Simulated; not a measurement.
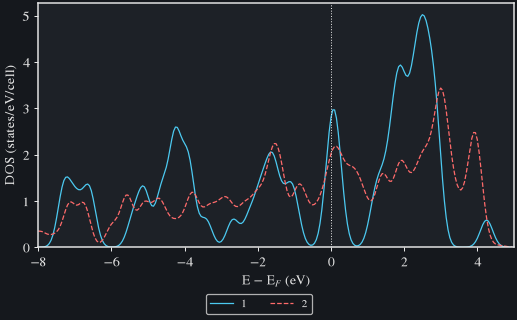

Densities of states of two runs on H, space group P1, 8 atoms in the cell, each from its own Fermi level, built from the levels of each run's k mesh with Gaussians 0.4 eV wide, which blur the band edges.

Base run: DFT with r2SCAN, PAW plane waves, no spin polarisation, 5×5×5 k mesh, 500 eV cutoff, Gaussian smearing of 0.19 eV.

The second run changes kpoints.mp_grid.grid from [5, 5, 5] to [2, 2, 2].

> Which curve is the changed run?

Curve 1. Both runs have no gap on their mesh. The coarser mesh has fewer levels, so its curve breaks up into taller, sparser peaks. The free energy falls by 73 meV an atom. The changed setting is too loose to trust, so the base run is the one to use.

On the base run: The structure was built from a prototype or by substitution, so it need not be a known phase. The atoms aren't at rest in this cell (largest force 0.8 eV/Å), so the relaxed material can differ.

Cost: of two timed runs behind this (inputs of 8 atoms), the shorter needed 1.5 s of wall time and the longer 4.2 s, on one thread of Intel Xeon 6975P-C (Granite Rapids). The hosts were shared with other jobs. The program was a development build.
